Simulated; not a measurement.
# How the conductance of TaN/GaN/Mo changes with thickness, part 3 of 6

How fast does the current through TaN/GaN/Mo fall with each added layer? The lower electrode is TaN rock salt(001), the upper one Mo bcc(001); the barrier is GaN rock salt(001) (non-polar). In the first transport cell, after relaxation, the nearest pair of electrode and barrier is N–Ga at 2.14 Å, along the normal, at the lower face and Mo–N at 2.10 Å, along the normal, at the upper one. All share a net of side 3.125 Å, which strains the lower electrode by +0.0 %, the upper one by -0.8 % and the barrier by +3.5 %, against typed lattice constants near PBE's. The first steps treat the bulk electrodes alone.

PBE DFT, plane waves, PAW files (the session's first sound run).

So far. Step 4 (Relaxing the interfaces): The largest force component on a free atom ends at 0.0094 eV/Å. At one or more of this run's solves the program warned of density in the dipole ramp over its bound, where dipole, forces and levels can be off.

### Step 5. T(E) of the junction

This step: PBE DFT, plane waves, PAW files; ballistic transmission by layer matching between semi-infinite leads.

System of this step: TaN/GaN/Mo. The cell holds 43 atoms: 16 N, 12 Ta, 4 Ga and 11 Mo. Its edges and angles: a = 3.125 Å, b = 3.125 Å, c = 64.593 Å, α = 90.0°, β = 90.0°, γ = 90.0°. Regions: left electrode, 24 atoms (12 N and 12 Ta); barrier, 8 atoms (4 N and 4 Ga); right electrode, 11 atoms (11 Mo). Vacuum lies along c.

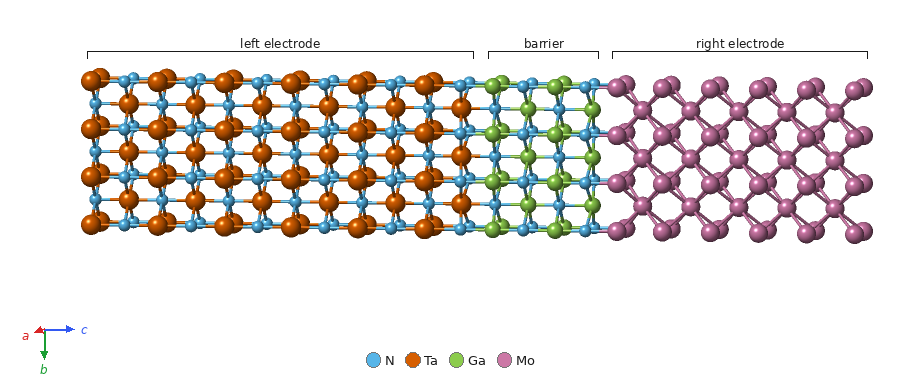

The cell of this step (nitrogen blue, tantalum orange, gallium green, molybdenum pink). 1×3×1 cells are drawn. Some periodic images of atoms are drawn too.

The relaxed core is set between ideal electrode layers (this cell holds 4 atomic planes between the electrodes; where that differs from the relaxed slab, whole periods were copied in or cut out without a new relaxation), which the solver continues as semi-infinite leads. A wide energy window on a coarse mesh (12×12) shows where the Fermi level lies against the barrier's bands; the projected density of states shows how far the metals' states reach in.

Contents of input.yaml:

```yaml
crystal:
  lattice:
    - [3.125, 0.0, 0.0]
    - [0.0, 3.125, 0.0]
    - [0.0, 0.0, 64.592904351]
  atoms:
    - { symbol: "N", position: [0.5, 0.5, 0.1083710366] }
    - { symbol: Ta, position: [0.0, 0.0, 0.1083710366] }
    - { symbol: "N", position: [0.0, 0.0, 0.1425702272] }
    - { symbol: Ta, position: [0.5, 0.5, 0.1425702272] }
    - { symbol: "N", position: [0.5, 0.5, 0.1767694178] }
    - { symbol: Ta, position: [0.0, 0.0, 0.1767694178] }
    - { symbol: "N", position: [0.0, 0.0, 0.2109686085] }
    - { symbol: Ta, position: [0.5, 0.5, 0.2109686085] }
    - { symbol: "N", position: [0.5, 0.5, 0.2451677991] }
    - { symbol: Ta, position: [0.0, 0.0, 0.2451677991] }
    - { symbol: "N", position: [0.0, 0.0, 0.2793669898] }
    - { symbol: Ta, position: [0.5, 0.5, 0.2793669898] }
    - { symbol: "N", position: [0.5, 0.5, 0.3135661804] }
    - { symbol: Ta, position: [0.0, 0.0, 0.3135661804] }
    - { symbol: "N", position: [0.0, 0.0, 0.347765371] }
    - { symbol: Ta, position: [0.5, 0.5, 0.347765371] }
    - { symbol: "N", position: [0.5, 0.5, 0.3819645617] }
    - { symbol: Ta, position: [0.0, 0.0, 0.3819645617] }
    - { symbol: "N", position: [0.0, 0.0, 0.4161637523] }
    - { symbol: Ta, position: [0.5, 0.5, 0.4161637523] }
    - { symbol: "N", position: [0.5, 0.5, 0.4503629429] }
    - { symbol: Ta, position: [0.0, 0.0, 0.4503629429] }
    - { symbol: "N", position: [0.0, 0.0, 0.4873994204] }
    - { symbol: Ta, position: [0.5, 0.5, 0.4837651976] }
    - { symbol: "N", position: [0.5, 0.5, 0.5183574425] }
    - { symbol: Ga, position: [0.0, 0.0, 0.5204965742] }
    - { symbol: "N", position: [0.0, 0.0, 0.5517412243] }
    - { symbol: Ga, position: [0.5, 0.5, 0.5523676671] }
    - { symbol: "N", position: [0.5, 0.5, 0.5841442256] }
    - { symbol: Ga, position: [0.0, 0.0, 0.5844019388] }
    - { symbol: "N", position: [0.0, 0.0, 0.6153751902] }
    - { symbol: Ga, position: [0.5, 0.5, 0.6183032067] }
    - { symbol: Mo, position: [0.0, 0.0, 0.6478191948] }
    - { symbol: Mo, position: [0.5, 0.5, 0.6697118107] }
    - { symbol: Mo, position: [0.0, 0.0, 0.6943692721] }
    - { symbol: Mo, position: [0.5, 0.5, 0.7190267335] }
    - { symbol: Mo, position: [0.0, 0.0, 0.7436841949] }
    - { symbol: Mo, position: [0.5, 0.5, 0.7683416563] }
    - { symbol: Mo, position: [0.0, 0.0, 0.7929991178] }
    - { symbol: Mo, position: [0.5, 0.5, 0.8176565792] }
    - { symbol: Mo, position: [0.0, 0.0, 0.8423140406] }
    - { symbol: Mo, position: [0.5, 0.5, 0.866971502] }
    - { symbol: Mo, position: [0.0, 0.0, 0.8916289634] }
kpoints:
  mp_grid: { grid: [10, 10, 1] }
scf:
  occupations: { method: fermi_dirac, width: 0.1 }
  max_iter: 150
hamiltonian:
  xc: pbe
output:
  transmission:
    kmesh: [12, 12]
    e_range: [-3, 3]
    de: 0.1
    leads: [[10, 12], [37, 38]]
  dos: { projected: true, e_range: [-6, 5], de: 0.05 }
  write_potential: true
  write_density: true
  volumetric_format: npy
  elf: true
```

Run with:

```sh
$ dft run input.yaml --threads 4 --pin off --max-ram 10240MiB --backend cpu --events-out ev --progress --plain --runs-dir out
```

Numbers of over 12 decimals in the logs are rounded to 6 here.

Log:

```text
[...]
Crystal: 43 atoms, lattice volume = 630.790 Å³
Basis set: ecut = 420 eV, 12439 PW (Γ)
Bands: 266, of which v1, the nominal top of the filled ones, is band 221 counted from 1 (220 counted from 0)
Symmetry: 8 space group operations
[...]
k-points: 21 of 100
[...]
SCF iter   1: F=—  HF=-194995.468043 eV  |F-HF|=—  |Δ(HF+E_count)|=         —  Δρ=8.91e-3  dr2=2.22e1  ethr=1.77e-3  ⟨swp⟩=7.6  Hψ=25442  notcnv=0
[...]
SCF iter  11: F=-194995.251365 eV  HF=-194995.251365 eV  |F-HF|=6.10e-8  |Δ(HF+E_count)|=   1.18e-8  Δρ=1.53e-6  dr2=6.07e-8  ethr=2.26e-11  ⟨swp⟩=3.2  Hψ=11292  notcnv=0
SCF 1 converged in 11 iterations: F = -194995.251365 eV  dr2 = 6.07e-8
[...]
transmission: 186 of 1848 steps passed
transmission: 370 of 1848 steps passed
[...]
transmission: 1848 of 1848 steps passed
WARN: The output density's exchange-correlation potential varies sharply where the density is thin. Do not read a vacuum level from v_tot or v_xc, or from such a field of the output density. On a cell that repeats whose density bears no net charge and no dipole along the vacuum's axis use v_es (v_loc + v_h of the components); under efield.dipole_correction with no amplitude use v_es + v_field, which holds any externa [...]
SCF converged after 11 iterations
Free energy (F): -194995.251365 eV
[...]
Internal energy: -194994.564154 eV  (E = F + TS)
E sigma→0 (E₀):  -194994.907759 eV
Entropy (-TS):   -0.687211 eV (-15.982 meV/atom)
Fermi energy:    15.522574 eV
[...]
--- Band table (eV; the first three rows and the last of 21) ---
  k-point 0: bands = [... 217 lower, 14.5174, 14.5174, 14.5209, 14.6831, 14.6831, 14.8561, 14.8597, 14.8726, ... 41 higher]
  k-point 1: bands = [... 217 lower, 14.3311, 14.4030, 14.5849, 14.6473, 14.7604, 14.8442, 14.8603, 14.9340, ... 41 higher]
  k-point 2: bands = [... 217 lower, 14.5712, 14.6525, 14.6690, 14.7278, 14.7667, 14.8438, 14.8600, 15.1524, ... 41 higher]
  k-point 20: bands = [... 217 lower, 15.5144, 15.5414, 15.7207, 15.7207, 16.4899, 16.4899, 16.6071, 16.6071, ... 41 higher]
--- Transmission ---
  basis      : 89 plane waves across, 66 finite elements along
  points     : 28, standing for a mesh of 12 x 12
  energies   : 61 from -3.000000 to 3.000000 eV about the Fermi level, 0.100000 eV apart; the leads are filled to 0.000000 eV, and channels, transmission and decay are at 0.000000 eV
  crystal 0  : N1Ta1, at the sites [10, 12], period 2.2090 Å, over 24.30 Å; its Hamiltonian steps by up to 13.0 meV
    offset         : up to 0.0000 Å between an atom of the period and one for which it stands
    channels       : 1.944444e0 a spin
    conductance    : none, the energies end too early or step too widely for 300 K: set another output.transmission.e_range or a lower de, or, where they end at an eighth of basis.ecutwfc, a higher one
    slowest decay  : 0.0133 /Å at (0.5000, 0.3333)
  crystal 1  : Mo1, at the sites [37, 38], period 1.5927 Å, over 15.93 Å; its Hamiltonian steps by up to 28.0 meV: too much for a lead, lay more layers or, if its atoms are ordered, name the step of that order
[...]
channels       : 1.458333e0 a spin
[...]
slowest decay  : 0.0065 /Å at (0.2500, 0.1667)
  junction   : crystal 0 to crystal 1, 18.45 to 49.53 Å
    transmission   : 5.992669e-3 a spin
[...]
```

The job ended after 7.6 min (4 threads of Arm Neoverse V1, shared host; peak memory 5.7 GiB; 29 min of CPU time).

Numbers from this step:

* free energy: -194995.2514 eV
* Fermi energy: 15.52 eV
* level to which the leads are filled: 0 eV from the Fermi level
* transmission at the Fermi level (a spin, zone mean): 0.005993
* channels of the lower lead: 1.944
* channels of the upper lead: 1.458
* potential step in the lower lead: 13 meV
* potential step in the upper lead: 28 meV

One spin. Table of transmission, zone mean by energy, zero at the Fermi level:

```csv
energy (eV),"transmission, zone mean"
-3.00,0.0358
-2.90,0.0756
-2.60,0.0298
-2.30,0.0493
-2.00,0.0648
-1.90,0.0478
-1.60,0.0214
-1.20,0.00353
-0.90,0.00178
-0.50,0.00259
-0.20,0.0273
0.00,0.00599
0.20,0.0284
0.50,0.0111
0.90,0.0381
1.20,0.0563
1.60,0.229
1.90,0.315
2.10,0.372
2.30,0.239
2.40,0.314
2.60,0.228
3.00,0.276
```

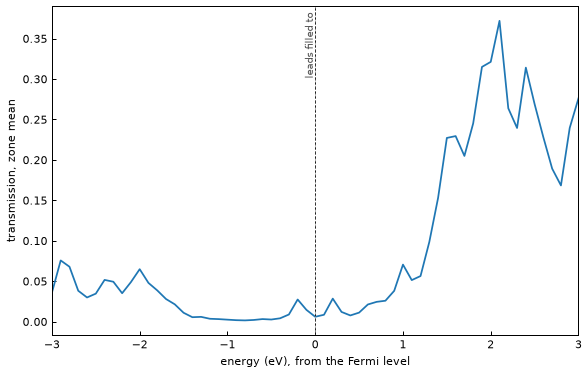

Transmission, zone mean against energy.

One spin. Table of open channels, zone mean by energy, zero at the Fermi level:

```csv
energy (eV),lower lead,upper lead
-3.000,0.576,2.42
-2.500,0.854,1.58
-2.000,1.08,2.19
-1.500,1.31,2.85
-1.000,1.61,1.93
-0.500,1.67,1.57
0.000,1.94,1.46
0.500,1.79,2.32
1.000,2.65,2.65
1.500,2.83,2.46
2.000,2.99,1.90
2.500,2.11,2.60
3.000,2.17,2.36
```

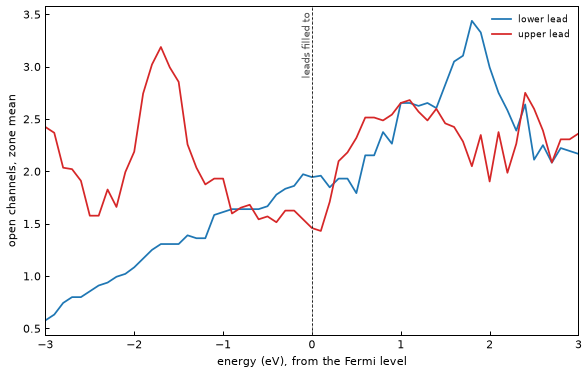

Open channels, zone mean, plotted against energy.

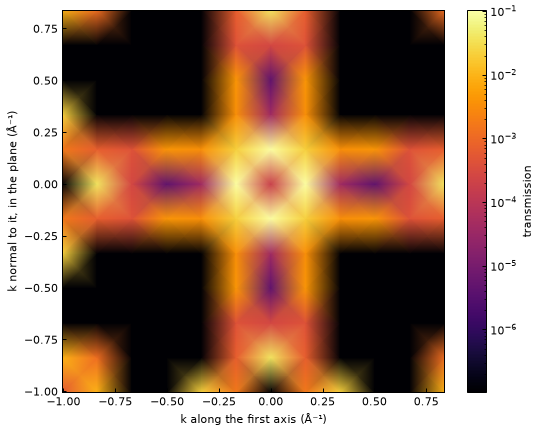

Transmission over k1 and k2. At 0.0000 eV from the Fermi level; zeros and values more than six decades under the largest are shown at that floor.

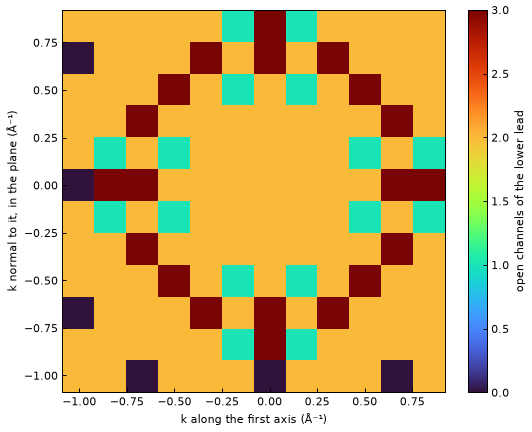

Open channels of the lower lead over k1 and k2. At 0.0000 eV from the Fermi level.

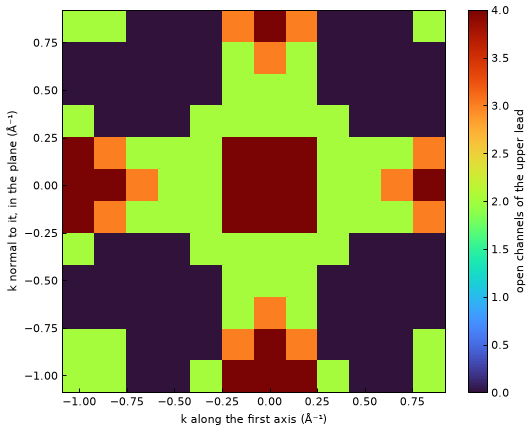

Open channels of the upper lead over k1 and k2. At 0.0000 eV from the Fermi level.

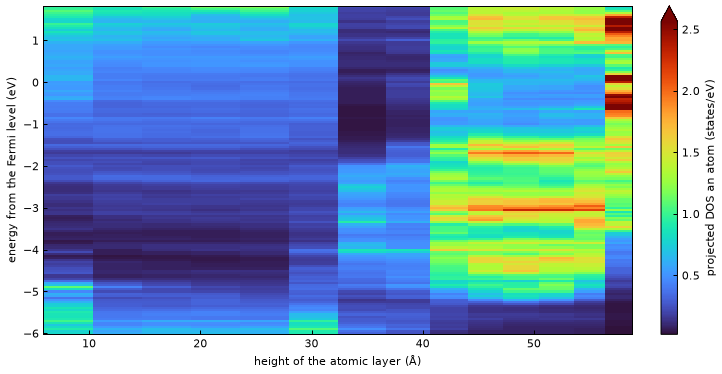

Projected DOS an atom over height of the atomic layer and energy from the Fermi level. Layers: TaN TaN TaN TaN TaN TaN TaN TaN TaN TaN TaN TaN GaN GaN GaN GaN Mo Mo Mo Mo Mo Mo Mo Mo Mo Mo Mo; projections on atoms miss part of the total, and the computed bands can run out at the top of the range; a column is the mean of 2 neighbouring layers, the last of those left over.

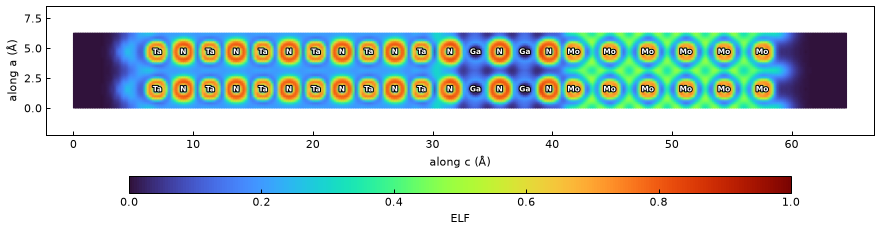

ELF in the ca plane at fractional y = 0.000, with atoms of Ta and N and Ga and Mo within 0.2 Å of it. It is the smooth field of the valence electrons, not physical close to the nuclei. The map starts off the cell's origin, so that atoms lie inside it.

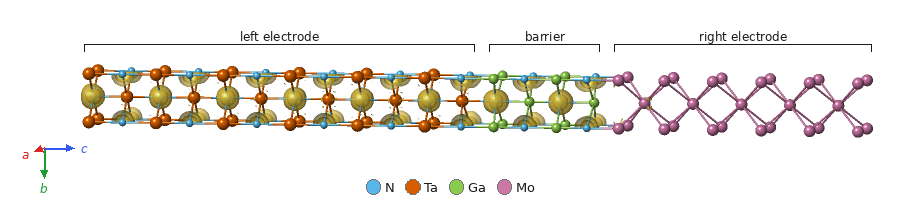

Surface of ELF = 0.76.

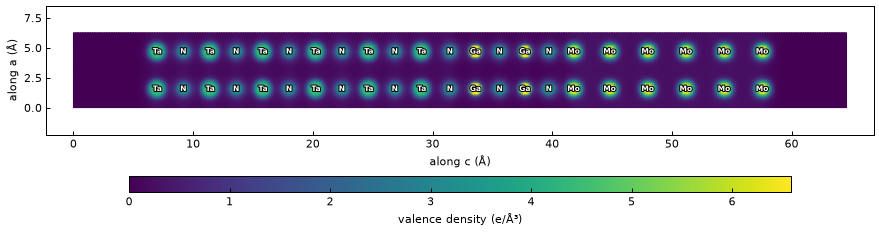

Valence density in the ca plane at fractional y = 0.000, with atoms of Ta and N and Ga and Mo within 0.2 Å of it. It is the smooth field of the valence electrons, not physical close to the nuclei. The map starts off the cell's origin, so that atoms lie inside it.

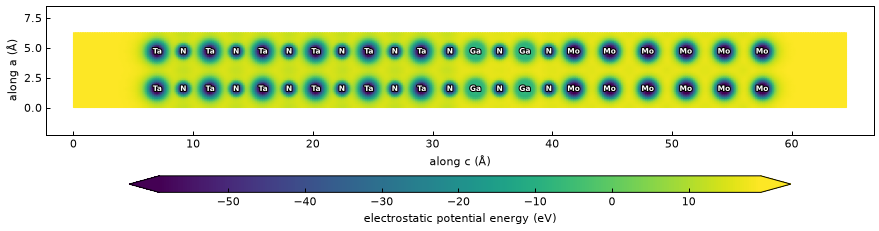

Electrostatic potential energy in the ca plane at fractional y = 0.000, with atoms of Ta and N and Ga and Mo within 0.2 Å of it. With pseudopotentials it is smooth inside the atoms' cores, unlike the true potential. The map starts off the cell's origin, so that atoms lie inside it.

At the Fermi level the transmission is 0.0060, as a zone mean for one spin on this coarse mesh. At the Fermi level the layers of this cell's barrier hold from 0.073 to 0.23 states an eV and atom: none is empty there, through tails of the electrodes' states or through bands of its own. In the worse lead the potential repeats within 28 meV, which the program flags as too much for a lead, so G carries that doubt.

[end of part 3 of 6]

[Logs are printed without paths, hosts, clocks, repeated set-up lines and the standing remarks that a program may print on its own settings, such as how far it seeks lower states.]

[Hosts, paths, dates, database ids (printed as entryN), source tags and the programs' standing remarks are cut or masked in the printed files.]
